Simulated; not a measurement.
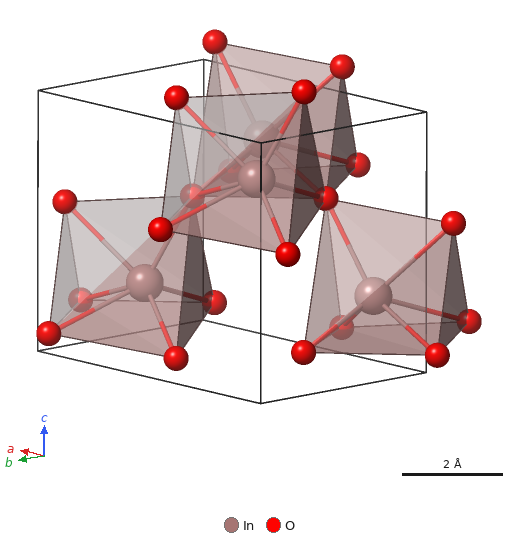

The input geometry (polyhedral view of the cell of the calculation, seen at an oblique angle; polyhedra are completed across the faces of the cell).

Density-of-states calculation, with input and output: In2O3

System: In2O3 (P1, 10 atoms in the cell).
Method: DFT PBE, scalar-relativistic, plane waves, PAW, no spin polarisation.

The structure was made by a generator; it need not be a known phase. It belongs to a series of runs on one base structure; here: atoms packed at random at 1.00 times the crystal's volume, relaxed.

Log:
```
scf.n_extra_bands = 8 over 44 filled bands (N_el = 88.0): the run solves 52 bands
Engine: dft, aarch64-unknown-linux-gnu
Pseudopotentials: kind: paw
Pseudopotential: In, paw, valence charge 13, recommended cutoff 420 eV (normal), In.paw
Pseudopotential: O, paw, valence charge 6, recommended cutoff 420 eV (normal), O.paw
Functional definition: PBE
  parameter kappa = 0.804
  parameter beta = 0.06672455060314922
  exchange = pbe_x(kappa = kappa, mu = beta*pi^2/3)
  correlation = pbe_c(beta = beta)
Crystal: 10 atoms, lattice volume = 135.994 Å³
Basis set: ecut = 420 eV, 2659 PW (Γ), exchange–correlation on 90×60×80 points (8 copies of the dense FFT grid, shifted against one another)
Bands: 52, of which v1, the nominal top of the filled ones, is band 44 counted from 1 (43 counted from 0)
Symmetry: 1 space group operations
Space group: P1 (ITA 1), of the structure as read, at distance tolerance 5.1e-5 Å
k-points: 148 of 288 (time reversal used)
Non-local potential: In, projectors of the file, l = 0: 2, l = 1: 2, l = 2: 2, l = 3: 2
Non-local potential: O, projectors of the file, l = 0: 2, l = 1: 2, l = 2: 1
PAW form: soft (Blöchl's): semilocal exchange-correlation on the pseudo side does not see the compensation charge
PAW one-centre angular grid: In, 590 points (default); XC on 64 Gauss nodes
PAW one-centre angular grid: O, 110 points (default); XC on 64 Gauss nodes
Initial density: superposition of atomic densities (neutral atoms: chi_scale 0, normalization atom), corrected by the library's trained network
Initial wavefunctions: pseudopotential atomic-orbital guess
Functional: x = pbe(κ = 0.804, μ = 0.2195149727645171), c = pbe(β = 0.06672455060314922)
SCF iter   1: F=—  HF=-25794.565296 eV  |F-HF|=—  |Δ(HF+E_count)|=         —  Δρ=2.24e-3  dr2=3.44e-3  ethr=1.77e-3  ⟨swp⟩=6.0  Hψ=27770  notcnv=0  defer=20
preconditioner: auto → Resta (q_TF=auto, 2.537 Å⁻¹)  ε∞=5.1  [insulator: Δε(μ)=0.588 eV  Ē_g=14.821 eV  σ=0.100 eV  W_gap=0.90  n_scr=36 (ndim 8)  ℏωp=29.9 eV  f_vac=0.053  D(μ)=0.22/eV (n_scr^D=0)  ε∞_Penn≈5.1]
SCF iter   2: F=—  HF=-25794.565231 eV  |F-HF|=—  |Δ(HF+E_count)|=   6.48e-5  Δρ=1.10e-3  dr2=8.27e-4  ethr=3.91e-6  ⟨swp⟩=2.0  Hψ=15375  notcnv=0  defer=33
SCF iter   3: F=—  HF=-25794.565730 eV  |F-HF|=—  |Δ(HF+E_count)|=   5.00e-4  Δρ=4.36e-4  dr2=2.24e-4  ethr=9.39e-7  ⟨swp⟩=2.0  Hψ=10464  notcnv=0  defer=33
SCF iter   4: F=—  HF=-25794.565780 eV  |F-HF|=—  |Δ(HF+E_count)|=   4.97e-5  Δρ=1.24e-4  dr2=1.79e-5  ethr=2.54e-7  ⟨swp⟩=2.0  Hψ=12054  notcnv=0  defer=33
SCF iter   5: F=—  HF=-25794.565790 eV  |F-HF|=—  |Δ(HF+E_count)|=   9.53e-6  Δρ=1.32e-4  dr2=2.17e-5  ethr=2.03e-8  ⟨swp⟩=2.0  Hψ=13651  notcnv=0  defer=33
SCF iter   6: F=—  HF=-25794.565788 eV  |F-HF|=—  |Δ(HF+E_count)|=   1.64e-6  Δρ=1.46e-5  dr2=3.08e-7  ethr=2.03e-8  ⟨swp⟩=2.0  Hψ=10812  notcnv=0  defer=33
SCF iter   7: F=-25794.565789 eV  HF=-25794.565788 eV  |F-HF|=4.66e-8  |Δ(HF+E_count)|=   3.63e-7  Δρ=4.37e-6  dr2=3.68e-8  ethr=1.14e-10  ⟨swp⟩=13.5  Hψ=55436  notcnv=0
SCF 1 converged in 7 iterations: F = -25794.565789 eV  dr2 = 3.68e-8
  greatest PAW one-centre occupation: 0.988 electrons in one spin orbital (limit 2), on the In atom at site 2 (counted from 0), in its partial waves of l = 2
SCF converged after 7 iterations
Free energy (F): -25794.565789 eV
Harris-Foulkes:  -25794.565788 eV  (|F-HF|=4.66e-8)
Internal energy: -25794.564686 eV  (E = F + TS)
E sigma→0 (E₀):  -25794.565237 eV
Entropy (-TS):   -0.001103 eV (-0.110 meV/atom)
Fermi energy:    8.612389 eV
--- Per-component energies (eV) ---
  E_band       = -50.708167
  E_kinetic    = 2024.880577
  E_local      = -6237.164710  (includes V_loc(G=0)·N_el)
  E_nonlocal   = 1771.910628
  E_hartree    = 2401.406711
  E_xc         = -1295.988469
  E_vxc        = -953.377455  (∫ρ·V_xc dr)
  E_paw        = -17589.171776  (= ΣΔE_a)
  E_vpaw       = -1459.791422  (= ΣTr[D̂ρ^β])
  E_aug_tail   = 0.014443  (compensation charges beyond the density's cutoff)
  E_ewald      = -6870.452091
  E_smearing   = -0.001103  (= −TS)
  E_closure    = 0.000000  (closes the sum)
  Σ components = -25794.565789   (vs F -25794.565789, Δ=0.00e0)
--- Forces (eV/Å), atoms counted from 1 ---
  atom   1  In    -0.00533401    -0.00538027     0.00277557
  atom   2  In     0.00523157     0.00487281     0.00146533
  atom   3  In     0.00361195     0.00479597     0.00389878
  atom   4  In    -0.00326266    -0.00550538     0.00477880
  atom   5  O      0.00065555    -0.00055380    -0.01234478
  atom   6  O     -0.01427320     0.01085987     0.00189373
  atom   7  O      0.01485985    -0.01019180     0.00362429
  atom   8  O     -0.00082540    -0.00029338    -0.01145518
  atom   9  O     -0.01455212     0.01165837     0.00269996
  atom  10  O      0.01388778    -0.01025991     0.00266654
  max |Σ_I F_I| component: 3.03e-6 eV/Å
--- Stress (GPa, compression-positive) ---
        0.102832       0.199924       0.047152
        0.199924      -0.527726       0.051259
        0.047152       0.051259      -0.319897
  P = ⅓ Tr σ = -0.2483 GPa (-2.483 kbar)
--- Band table (eV; the first three rows and the last of 148) ---
  k-point 0: bands = ["-9.3470", "-8.6839", "-8.4256", "-8.3196", "-8.3081", "-8.3017", "-4.5629", "-4.5373", "-4.5348", "-4.3622", "-4.3568", "-4.3530", "-4.3410", "-4.3085", "-4.2821", "-4.2228", "-4.1903", "-4.1865", "-4.1178", "-4.0738", "-4.0587", "-4.0160", "-3.9090", "-3.6987", "-3.2990", "-3.2821", "2.7076", "3.4133", "4.7856", "5.1147", "5.1195", "5.1843", "5.4832", "5.9637", "6.1442", "6.3460", "6.8681", "6.8925", "7.5568", "7.6583", "7.6808", "7.7023", "7.7344", "8.3944", "8.4498", "12.9743", "13.3434", "13.5270", "15.0322", "15.5966", "15.6428", "15.6526"]
  k-point 1: bands = ["-9.3064", "-8.7413", "-8.4037", "-8.3219", "-8.3052", "-8.2998", "-4.5559", "-4.5335", "-4.5264", "-4.3758", "-4.3658", "-4.3531", "-4.3360", "-4.3287", "-4.3075", "-4.2299", "-4.1793", "-4.1767", "-4.1162", "-4.0726", "-4.0540", "-4.0457", "-3.8588", "-3.6806", "-3.3290", "-3.3193", "2.9324", "3.4653", "4.6145", "4.6393", "5.3144", "5.3292", "5.6308", "5.9719", "5.9895", "6.5216", "6.7683", "6.8970", "7.0787", "7.5821", "7.6196", "7.7333", "7.7779", "8.4151", "9.2217", "12.7440", "13.3265", "13.4584", "15.0929", "15.5362", "15.8383", "15.9024"]
  k-point 2: bands = ["-9.1944", "-8.8749", "-8.3691", "-8.3295", "-8.2991", "-8.2961", "-4.5417", "-4.5272", "-4.5055", "-4.4190", "-4.4032", "-4.3460", "-4.3394", "-4.3184", "-4.3146", "-4.2631", "-4.1734", "-4.1578", "-4.1320", "-4.1154", "-4.0651", "-4.0455", "-3.7219", "-3.6228", "-3.4188", "-3.4142", "3.5427", "3.6136", "4.1734", "4.5561", "5.0182", "5.2632", "5.7949", "5.8033", "6.0176", "6.1107", "6.7737", "7.0935", "7.1651", "7.4409", "7.6542", "7.6822", "7.9636", "8.3148", "10.2900", "12.1378", "13.2948", "13.3474", "15.2155", "15.4197", "16.3885", "16.4866"]
  k-point 147: bands = ["-8.7217", "-8.7133", "-8.3815", "-8.3653", "-8.3369", "-8.3271", "-4.5712", "-4.5690", "-4.3721", "-4.3698", "-4.3141", "-4.3131", "-4.2833", "-4.2831", "-4.2239", "-4.2235", "-4.1263", "-4.1246", "-4.0621", "-4.0617", "-4.0292", "-4.0260", "-3.9053", "-3.9043", "-3.7007", "-3.7001", "2.7015", "2.7032", "3.4550", "3.4672", "5.5068", "5.5130", "5.9652", "5.9659", "6.1733", "6.1780", "6.4000", "6.4135", "7.5607", "7.5612", "7.7530", "7.7606", "8.4507", "8.4523", "12.9840", "12.9868", "13.2896", "13.3050", "14.9897", "14.9983", "15.6119", "15.6141"]
--- Löwdin populations: 10 sites ---
  site symbol       q [e]
     0     In     11.8606
     1     In     11.8606
     2     In     11.8606
     3     In     11.8606
     4      O      6.7154
     5      O      6.7168
     6      O      6.7165
     7      O      6.7154
     8      O      6.7168
     9      O      6.7165
  spilling = 0.002956 (of n_electrons = 88.000000)
```

File populations.tsv:
```
# site	symbol	l	j	q
# orbitals = lowdin
# n_electrons = 88.000000
# spilling = 0.002956
0	In	0_5S	-	0.722157
0	In	1_5P	-	1.152899
0	In	2_4D	-	9.985567
1	In	0_5S	-	0.722193
1	In	1_5P	-	1.152883
1	In	2_4D	-	9.985570
2	In	0_5S	-	0.722186
2	In	1_5P	-	1.152874
2	In	2_4D	-	9.985571
3	In	0_5S	-	0.722177
3	In	1_5P	-	1.152887
3	In	2_4D	-	9.985570
4	O	0_2S	-	1.743485
4	O	1_2P	-	4.971896
5	O	0_2S	-	1.745184
5	O	1_2P	-	4.971608
6	O	0_2S	-	1.744709
6	O	1_2P	-	4.971795
7	O	0_2S	-	1.743487
7	O	1_2P	-	4.971886
8	O	0_2S	-	1.745157
8	O	1_2P	-	4.971646
9	O	0_2S	-	1.744736
9	O	1_2P	-	4.971759
```

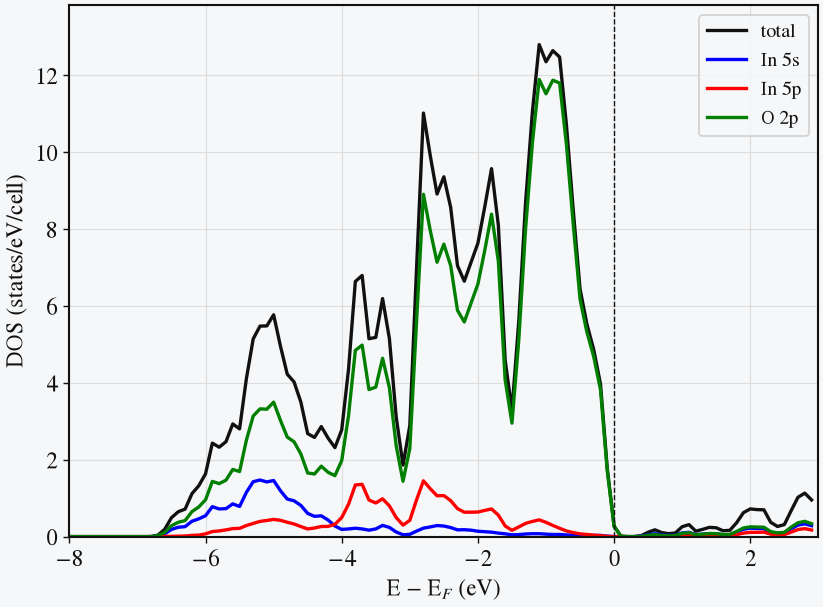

Density of states (projected on Löwdin-orthogonalised atomic shells), with energies from the Fermi level. There are states at the Fermi level: a metal at this level of theory.

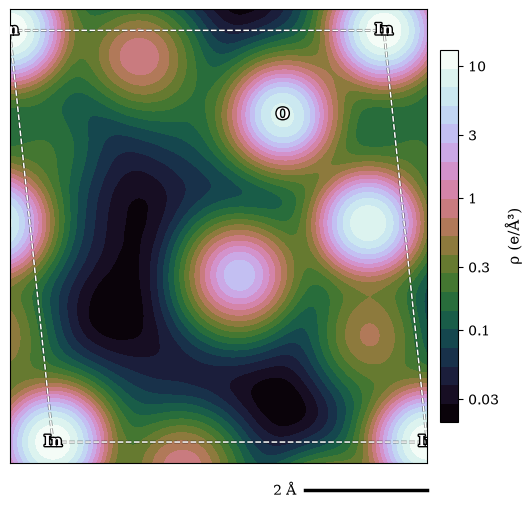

Valence charge density (pseudo) on the (011̄) plane of the conventional cell. The section cuts through In and O sites. In–O (2.17 Å): the density is about 0.5 e/Å³ at the midpoint. Away from the nuclei the density in this plane falls to 0.02 e/Å³ at its lowest. The fields are those of the smooth PAW valence density.

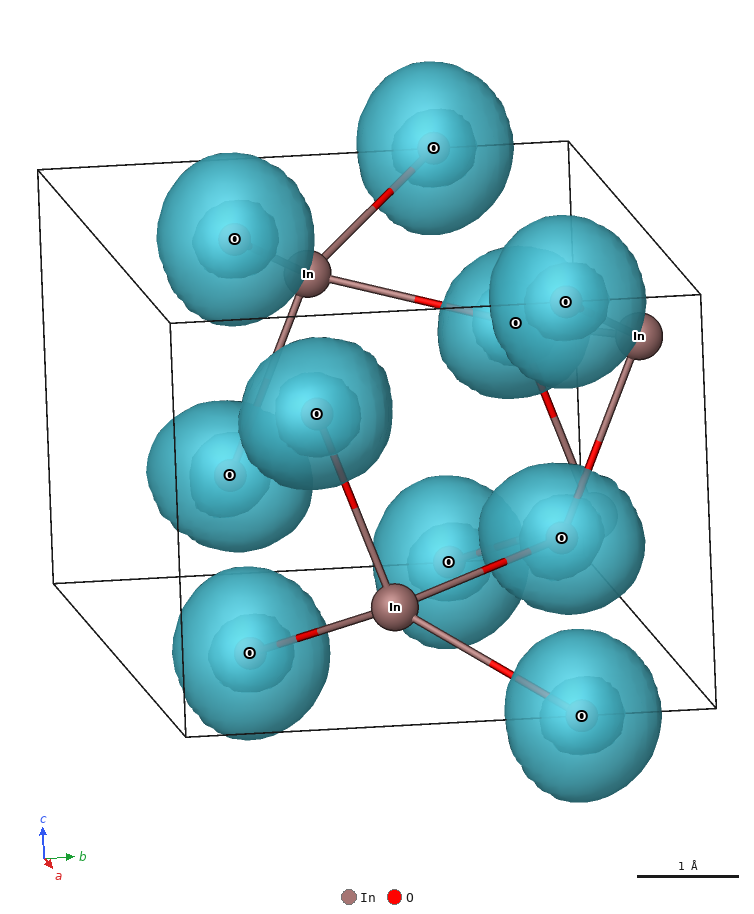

Isosurface of the ELF at 0.75 (cyan), seen slightly off an axis. Core shells and regions of very low density are left out. Sticks mark near contacts. The outline is the cell set on symmetry axes. Values along some short contacts: In–O (2.17 Å): the ELF is about 0.15 at the midpoint (a polar contact without a shared pair, in a metal). In–O (2.28 Å): the ELF peaks at about 0.85 in the valence shell of O, 0.6 Å from its nucleus, and drops to about 0.15 between the two atoms (a polar contact without a shared pair, in a metal).

This output came from the following input.

The input:
```yaml
crystal:
  lattice:
    - [6.142683, 0.435625, 0.009546]
    - [0.436854, 4.121203, -0.057112]
    - [-0.028012, 0.069863, 5.411642]
  atoms:
    - { symbol: In, position: [0.0631502608, 0.2344561027, 0.3094141333] }
    - { symbol: In, position: [0.6528197633, 0.8213384672, 0.3097154123] }
    - { symbol: In, position: [0.1528324386, 0.8213345955, 0.8096876984] }
    - { symbol: In, position: [0.5631358163, 0.2344353368, 0.8094079517] }
    - { symbol: O, position: [0.3578562605, 0.0281956271, 0.1045395839] }
    - { symbol: O, position: [0.005580519, 0.7330019656, 0.1633218988] }
    - { symbol: O, position: [0.2102884533, 0.322960057, 0.6634740064] }
    - { symbol: O, position: [0.8578648452, 0.0281756853, 0.6045348417] }
    - { symbol: O, position: [0.5055754648, 0.7329662106, 0.6633162608] }
    - { symbol: O, position: [0.7102967172, 0.3229717682, 0.1634911029] }
basis:
  ecutwfc: 420
kpoints:
  mp_grid: { grid: [6, 8, 6] }
hamiltonian:
  xc: pbe
scf:
  occupations: { method: gaussian, width: 0.1 }
  n_extra_bands: 8
output:
  forces: true
  stress: true
  eigenvalues: true
  populations: true
  dos:
    method: { smearing: { sigma: 0.1, scheme: gaussian } }
    projected: true
    de: 0.02
  write_density: true
  write_potential: true
  elf: true
  volumetric_format: npy
```

Launched with:
```bash
dft run input.yaml --threads 2 --pin off --max-ram 5120MiB --backend cpu --events-out ev --progress --plain --runs-dir out
```

Key numbers:

| quantity | value |
| --- | --- |
| outcome | converged |
| space group (tolerance 0.01 Å) | P1 (1) |
| electrons treated | 88 |
| free energy | −25794.5658 eV |
| Fermi energy | 8.612 eV |
| gap on the k-point mesh | none (metallic) |
| pressure | −0.25 GPa |
| largest force (length of the vector) | 0.019 eV/Å |
| hardware | 2 threads of Arm Neoverse V2, 24 GiB of memory available, shared host |
| wall time | 70 s (CPU time 2.3 min) |
| peak memory | 0.87 GiB |
